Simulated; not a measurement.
Sr₇Pt₁₆: density-of-states calculation (part 1 of 2)

Sr₇Pt₁₆ (P-43m, 23 atoms in the cell), computed with DFT PBE, scalar-relativistic, plane waves, PAW, no spin polarisation.

The structure was built on a prototype by a generator; it need not be a known phase. It belongs to a series of runs on one base structure; here: 1 of 8 Sr atoms taken out at random, relaxed.

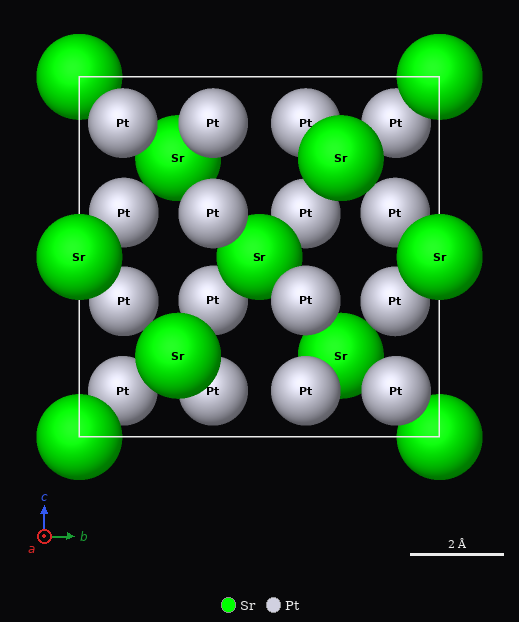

*The structure (spheres-only view of the cell of the calculation, along the a axis).*

Key numbers

- outcome: converged
- space group (tolerance 0.01 Å): P-43m (215)
- electrons treated: 358
- free energy: −225196.3532 eV
- Fermi energy: 15.602 eV
- gap on the k-point mesh: none (metallic)
- pressure: 0.30 GPa
- largest force (length of the vector): 0.016 eV/Å
- hardware: 4 threads of Arm Neoverse V1, 24 GiB of memory available, shared host
- wall time: 2.4 min (CPU time 9.4 min)
- peak memory: 2.9 GiB

Remarks

The program warns: the structure was made exactly symmetric. Spin–orbit coupling is left out, which matters for Pt.

The input
```yaml
crystal:
  lattice:
    - [7.829505, -8.0e-06, -3.0e-06]
    - [8.0e-06, -7.829501, 5.8e-05]
    - [3.0e-06, 5.8e-05, -7.8295]
  atoms:
    - { symbol: Sr, position: [0.7737707323, 0.7265176315, 0.7736540423] }
    - { symbol: Sr, position: [0.2253030814, 0.2750099377, 0.7736877526] }
    - { symbol: Sr, position: [0.2253030701, 0.7264984531, 0.2251900165] }
    - { symbol: Sr, position: [0.7737722308, 0.2749562479, 0.2252000654] }
    - { symbol: Sr, position: [0.4995380064, 0.0007369747, 0.9994272934] }
    - { symbol: Sr, position: [0.9995666224, 0.0007494092, 0.499434676] }
    - { symbol: Sr, position: [0.4995467076, 0.5007425184, 0.499441255] }
    - { symbol: Pt, position: [0.3788584209, 0.3722524762, 0.1279279431] }
    - { symbol: Pt, position: [0.8710655856, 0.8800360992, 0.1279220334] }
    - { symbol: Pt, position: [0.8710563144, 0.3722613857, 0.620137912] }
    - { symbol: Pt, position: [0.376288664, 0.8774715163, 0.6227032711] }
    - { symbol: Pt, position: [0.3762739467, 0.1240124707, 0.3761662154] }
    - { symbol: Pt, position: [0.8710541012, 0.6292278684, 0.3787219491] }
    - { symbol: Pt, position: [0.8710508687, 0.1214509746, 0.8709501971] }
    - { symbol: Pt, position: [0.3788536704, 0.6292422779, 0.870940392] }
    - { symbol: Pt, position: [0.1280358197, 0.1214478448, 0.1279257581] }
    - { symbol: Pt, position: [0.6202759866, 0.6292281861, 0.1279110128] }
    - { symbol: Pt, position: [0.6228145957, 0.1240194239, 0.6227144083] }
    - { symbol: Pt, position: [0.1280407782, 0.629245761, 0.6201202579] }
    - { symbol: Pt, position: [0.1280280292, 0.3722505543, 0.3787229895] }
    - { symbol: Pt, position: [0.6228253809, 0.8774686597, 0.3761565882] }
    - { symbol: Pt, position: [0.6202591946, 0.3722613758, 0.8709414807] }
    - { symbol: Pt, position: [0.1280385269, 0.8800468402, 0.870937048] }
basis:
  ecutwfc: 420
kpoints:
  mp_grid: { grid: [4, 4, 4] }
hamiltonian:
  xc: pbe
scf:
  occupations: { method: gaussian, width: 0.02 }
  n_extra_bands: 11
output:
  forces: true
  stress: true
  eigenvalues: true
  populations: true
  dos:
    method: { smearing: { sigma: 0.1, scheme: gaussian } }
    projected: true
    de: 0.02
  write_density: true
  write_potential: true
  elf: true
  volumetric_format: npy
```

Launch command:
```bash
dft run input.yaml --threads 4 --pin off --max-ram 9216MiB --backend cpu --events-out ev --progress --plain --runs-dir out
```

The program's output
```
Warning: the atoms were moved onto the symmetric positions of the space group found under crystal.symmetry.tolerance 1.0e-5 (fractional; no operation is sought that the atoms, as they stand in a round, miss by more than twice it, and no atom is moved by as much as it), and the run uses the moved positions. Before a round's move an operation carried an atom to 1.53e-4 Å from where it should land, the largest such distance. Atom 4 (counting from 0) moved farthest, by 7.64e-5 Å; the longest move in fractions of the cell, of whichever atom, is 0.97 of the tolerance, in 1 round. To run the atoms as typed, lower crystal.symmetry.tolerance until the operations that they miss are no longer found, or set crystal.symmetry.detect: false (a key that needs symmetry detection or time reversal refuses this as the deck is read). The positions used, in the order of the run's atom list: position: [0.7737714815500001, 0.72651537735, 0.7736486162]; position: [0.2253030814, 0.2750053740499999, 0.77369231625]; position: [0.2253030701, 0.7265007637, 0.22518770590000003]; position: [0.7737714815500001, 0.274961674, 0.22520231955000009]; position: [0.499542357, 0.000745643750000007, 0.999428377]; position: [0.9995666224, 0.0007485714999999483, 0.4994355137]; position: [0.499542357, 0.5007414348, 0.49943258595]; position: [0.37885604565, 0.37225296300000005, 0.12792858159999998]; position: [0.8710598434000001, 0.88003555305, 0.12791842200000006]; position: [0.87105359155, 0.3722623203, 0.6201379144]; position: [0.37628130535, 0.87747539475, 0.622701342]; position: [0.37628130535, 0.1240143998, 0.37616233695]; position: [0.8710598434000001, 0.6292314797999999, 0.37872249525]; position: [0.87105359155, 0.12145097220000005, 0.8709492625]; position: [0.37885604565, 0.6292416394, 0.8709399052]; position: [0.12803829895000002, 0.12144058025, 0.12792923064999998]; position: [0.6202759866, 0.62922612835, 0.12791307054999998]; position: [0.6228145957, 0.124023445, 0.6227103872]; position: [0.12803829895000002, 0.62924228845, 0.62012752245]; position: [0.12803327805, 0.37225033005, 0.37872838594999997]; position: [0.6228253809, 0.8774691528499999, 0.3761560950499999]; position: [0.6202591946, 0.37225795715, 0.87094489935]; position: [0.12803327805, 0.8800414437499999, 0.8709372722500001]; The lattice was moved too: crystal.lattice misses the space group found at crystal.symmetry.tolerance 1.0e-5 in a digit that the deck types, which is why this is a warning: making the lattice exact moves one of its numbers by a whole unit of that number's last typed decimal, or more. The operation that it misses by the most changes a squared length by the fraction 1.82e-6. The run uses the lattice that is a stretch of the typed one, with no rotation, onto the one that keeps every operation to a double's rounding (on a very oblique basis the stretch itself rounds by more); the deck's lattice vector that moved farthest moved by 3.54e-6 Å. To run the lattice as typed, set crystal.symmetry.tolerance under 1.82e-6, the least fraction by which an operation that the lattice misses changes a squared length (the same key also sets how far an atom may lie from its image, so lowering it can lose operations that the atoms keep only within it), or set crystal.symmetry.detect: false, as for the atoms. crystal.lattice made exact, in Å and degrees: [[7.829505000000799, -5.5000084455598895e-6, -5.499991714092845e-6], [5.499991714036876e-6, -7.829500500000415, 5.8000002346884115e-5], [5.500008445615509e-6, 5.799999845137278e-5, -7.829500500000415]]. Pasted over the deck's crystal.lattice, beside positions in fractional coordinates, it runs the same cell (given as lengths and angles, that cell in the form's own orientation, a rigid turn of the misfit's size from the one run here, for which a checkpoint.post_process_only pass over this run's state can be refused: where this run relaxes nothing, give such a pass this deck's own crystal.lattice, as typed; behind a relaxation, as crystal.lattice, the state's own cell, identity.cell in its checkpoint.json), and a matrix so pasted ends this notice, except on a very skew basis of the lattice, where the rounding of the pasted numbers themselves can read as a misfit: the cell is then moved again, and that move is told again. The lattice as run is in this notice's lattice.as_run_ang field (Run.prep()["deck_notices"] in Python, the deck_notice line of an events file, deck_notices of dft run --dry-run=json, or deck_notices in record.json in the deck's checkpoint.write directory).
scf.n_extra_bands = 11 over 179 filled bands (N_el = 358.0): the run solves 190 bands
Engine: dft, aarch64-unknown-linux-gnu
Pseudopotentials: kind: paw
Pseudopotential: Sr, paw, valence charge 10, recommended cutoff 420 eV (normal), Sr.paw
Pseudopotential: Pt, paw, valence charge 18, recommended cutoff 420 eV (normal), Pt.paw
Functional definition: PBE
  parameter kappa = 0.804
  parameter beta = 0.06672455060314922
  exchange = pbe_x(kappa = kappa, mu = beta*pi^2/3)
  correlation = pbe_c(beta = beta)
Crystal: 23 atoms, lattice volume = 479.957 Å³
Basis set: ecut = 420 eV, 9435 PW (Γ), exchange–correlation on 108×108×108 points (8 copies of the dense FFT grid, shifted against one another)
Bands: 190, of which v1, the nominal top of the filled ones, is band 179 counted from 1 (178 counted from 0)
Symmetry: 2 space group operations
Space group: Cm (ITA 8), of the structure as read, at distance tolerance 7.8e-5 Å
k-points: 24 of 64 (time reversal used)
Non-local potential: Sr, projectors of the file, l = 0: 3, l = 1: 2, l = 2: 2
Non-local potential: Pt, projectors of the file, l = 0: 3, l = 1: 2, l = 2: 2, l = 3: 1
PAW form: soft (Blöchl's): semilocal exchange-correlation on the pseudo side does not see the compensation charge
PAW one-centre angular grid: Sr, 110 points (default); XC on 64 Gauss nodes
PAW one-centre angular grid: Pt, 590 points (default); XC on 64 Gauss nodes
Initial density: superposition of atomic densities (neutral atoms: chi_scale 0, normalization atom), corrected by the library's trained network
Initial wavefunctions: pseudopotential atomic-orbital guess
Functional: x = pbe(κ = 0.804, μ = 0.2195149727645171), c = pbe(β = 0.06672455060314922)
SCF iter   1: F=—  HF=-225196.333621 eV  |F-HF|=—  |Δ(HF+E_count)|=         —  Δρ=4.99e-3  dr2=4.18e-2  ethr=1.77e-3  ⟨swp⟩=6.8  Hψ=20045  notcnv=0  defer=3
preconditioner: auto → LDOS  [insulator: Δε(μ)=0.028 eV  Ē_g=6.816 eV  σ=0.020 eV  W_gap=0.50  n_scr=146 (ndim 8)  ℏωp=24.9 eV  f_vac=0.024  D(μ)=9.68/eV (n_scr^D=56)  ε∞_Penn≈14.4  β→1.0]
SCF iter   2: F=—  HF=-225196.353452 eV  |F-HF|=—  |Δ(HF+E_count)|=   1.98e-2  Δρ=1.04e-3  dr2=7.21e-3  ethr=1.17e-5  ⟨swp⟩=3.0  Hψ=11189  notcnv=0  defer=113
SCF iter   3: F=—  HF=-225196.352359 eV  |F-HF|=—  |Δ(HF+E_count)|=   1.09e-3  Δρ=6.23e-4  dr2=3.25e-3  ethr=2.01e-6  ⟨swp⟩=2.0  Hψ=8885  notcnv=0  defer=113
SCF iter   4: F=—  HF=-225196.351739 eV  |F-HF|=—  |Δ(HF+E_count)|=   6.19e-4  Δρ=1.97e-4  dr2=3.02e-4  ethr=9.07e-7  ⟨swp⟩=2.0  Hψ=6495  notcnv=0  defer=113
SCF iter   5: F=—  HF=-225196.351690 eV  |F-HF|=—  |Δ(HF+E_count)|=   4.97e-5  Δρ=4.29e-5  dr2=1.74e-5  ethr=8.44e-8  ⟨swp⟩=2.0  Hψ=6533  notcnv=0  defer=113
SCF iter   6: F=—  HF=-225196.353217 eV  |F-HF|=—  |Δ(HF+E_count)|=   1.53e-3  Δρ=1.31e-5  dr2=1.37e-6  ethr=4.86e-9  ⟨swp⟩=2.2  Hψ=6869  notcnv=0  defer=113
SCF iter   7: F=—  HF=-225196.353217 eV  |F-HF|=—  |Δ(HF+E_count)|=   1.30e-7  Δρ=3.34e-6  dr2=1.22e-7  ethr=3.84e-10  ⟨swp⟩=2.0  Hψ=6828  notcnv=0  defer=113
SCF iter   8: F=-225196.353217 eV  HF=-225196.353217 eV  |F-HF|=2.12e-9  |Δ(HF+E_count)|=   7.45e-9  Δρ=9.95e-7  dr2=4.61e-9  ethr=2.79e-11  ⟨swp⟩=13.8  Hψ=36644  notcnv=0
SCF 1 converged in 8 iterations: F = -225196.353217 eV  dr2 = 4.61e-9
  greatest PAW one-centre occupation: 1.000 electrons in one spin orbital (limit 2), on the Pt atom at site 11 (counted from 0), in its partial waves of l = 0
SCF converged after 8 iterations
Free energy (F): -225196.353217 eV
Harris-Foulkes:  -225196.353217 eV  (|F-HF|=2.12e-9)
Internal energy: -225196.350656 eV  (E = F + TS)
E sigma→0 (E₀):  -225196.351937 eV
Entropy (-TS):   -0.002561 eV (-0.111 meV/atom)
Fermi energy:    15.602313 eV
--- Per-component energies (eV) ---
  E_band       = -4295.316826
  E_kinetic    = 11948.514596
  E_local      = -40215.891046  (includes V_loc(G=0)·N_el)
  E_nonlocal   = 4610.654843
  E_hartree    = 15136.629667
  E_xc         = -5414.358379
  E_vxc        = -5995.291310  (∫ρ·V_xc dr)
  E_paw        = -170131.790561  (= ΣΔE_a)
  E_vpaw       = -4916.562125  (= ΣTr[D̂ρ^β])
  E_aug_tail   = 0.003200  (compensation charges beyond the density's cutoff)
  E_ewald      = -41130.112976
  E_smearing   = -0.002561  (= −TS)
  E_closure    = 0.000000  (closes the sum)
  Σ components = -225196.353217   (vs F -225196.353217, Δ=0.00e0)
--- Forces (eV/Å), atoms counted from 1 ---
  atom   1  Sr    -0.00887646    -0.00952342     0.00902047
  atom   2  Sr     0.00903175     0.00952686     0.00952686
  atom   3  Sr     0.00969208    -0.00913371    -0.00913371
  atom   4  Sr    -0.00887646     0.00902047    -0.00952342
  atom   5  Sr     0.00006775     0.00020292    -0.00011603
  atom   6  Sr    -0.00056007    -0.00006604    -0.00006604
  atom   7  Sr     0.00006775    -0.00011603     0.00020292
  atom   8  Pt     0.00847084     0.00555861    -0.00566972
  atom   9  Pt    -0.00558947    -0.00892759    -0.00553337
  atom  10  Pt    -0.00540399     0.00592545     0.00881507
  atom  11  Pt     0.00205888    -0.00214753     0.00207769
  atom  12  Pt     0.00205888     0.00207769    -0.00214753
  atom  13  Pt    -0.00558947    -0.00553337    -0.00892759
  atom  14  Pt    -0.00540399     0.00881507     0.00592545
  atom  15  Pt     0.00847084    -0.00566972     0.00555861
  atom  16  Pt     0.00579718     0.00851647    -0.00544069
  atom  17  Pt    -0.00949456    -0.00574016    -0.00574016
  atom  18  Pt    -0.00184975     0.00261764     0.00261764
  atom  19  Pt     0.00579718    -0.00544069     0.00851647
  atom  20  Pt     0.00578447     0.00561778    -0.00871813
  atom  21  Pt    -0.00244045    -0.00244236    -0.00244236
  atom  22  Pt    -0.00900137     0.00557981     0.00557981
  atom  23  Pt     0.00578447    -0.00871813     0.00561778
  max |Σ_I F_I| component: 3.94e-6 eV/Å
--- Stress (GPa, compression-positive) ---
        0.297548      -0.000027      -0.000027
       -0.000027       0.297722       0.000315
       -0.000027       0.000315       0.297722
  P = ⅓ Tr σ = 0.2977 GPa (2.977 kbar)
--- Band table (eV; the first three rows and the last of 24) ---
  k-point 0: bands = ["-82.4767", "-82.4627", "-82.4627", "-82.4627", "-82.4157", "-82.4080", "-82.4079", "-82.4053", "-82.4052", "-82.4052", "-82.3982", "-82.3981", "-82.3981", "-82.3966", "-82.3966", "-82.3966", "-37.0815", "-36.9192", "-36.9075", "-36.9075", "-36.9075", "-36.8620", "-36.8620", "-36.7832", "-36.7832", "-36.7832", "-36.7099", "-36.7099", "-36.7099", "-36.7078", "-36.7078", "-36.7078", "-36.6438", "-36.6438", "-36.6320", "-36.6320", "-36.6203", "-36.6203", "-36.6203", "-36.6006",
      "-36.6006", "-36.6006", "-36.5887", "-36.5758", "-36.5757", "-36.5757", "-36.5627", "-36.5620", "-36.5620", "-36.5620", "-36.5274", "-36.5274", "-36.5265", "-36.5265", "-36.5264", "-36.5223", "-36.5223", "-36.5223", "-36.4841", "-36.4841", "-36.4841", "-36.4783", "-36.4783", "-36.4782", "-19.2115", "-19.1726", "-19.1726", "-19.1414", "-19.1413", "-19.1413", "-19.1050", "-1.5867", "-1.5867", "-1.5867", "-1.4969", "-1.4968", "-1.4968", "-1.4472", "-1.4472", "-1.4472",
      "-1.3333", "-1.3333", "-1.2684", "-1.1546", "-1.1546", "-1.1546", "-1.1257", "-1.1257", "-1.1257", "-1.0640", "-1.0640", "-1.0640", "7.5266", "9.7302", "9.7675", "9.7676", "9.7677", "9.8258", "9.8258", "10.1605", "10.2332", "10.2332", "10.2333", "11.2901", "11.2901", "11.3831", "11.4970", "11.4971", "11.4972", "11.5912", "11.5912", "11.6602", "11.6602", "11.6603", "11.6921", "11.6922", "11.6922", "11.8532", "11.8533", "11.8533",
      "12.0528", "12.0528", "12.0974", "12.0974", "12.0974", "12.3436", "12.3641", "12.3641", "12.3642", "12.3832", "12.3832", "12.4990", "12.5980", "12.5980", "12.5980", "12.6312", "12.6485", "12.6485", "12.6486", "12.7164", "12.7165", "12.7165", "12.7906", "12.7907", "12.7908", "12.7939", "12.7939", "12.7939", "12.8980", "12.8980", "13.0343", "13.0343", "13.0343", "13.3480", "13.3480", "13.3481", "14.0712", "14.0712", "14.0714", "14.0784",
      "14.0785", "14.0786", "14.0867", "14.1671", "14.1672", "14.1673", "14.2346", "14.2347", "14.2685", "14.2685", "14.2686", "14.3132", "14.3133", "14.3134", "14.4147", "14.4147", "16.2227", "16.2228", "16.2228", "16.2806", "16.2806", "16.3792", "16.4433", "16.4434", "16.4434", "16.7519", "16.7519", "16.9580", "16.9581", "16.9583"]
```
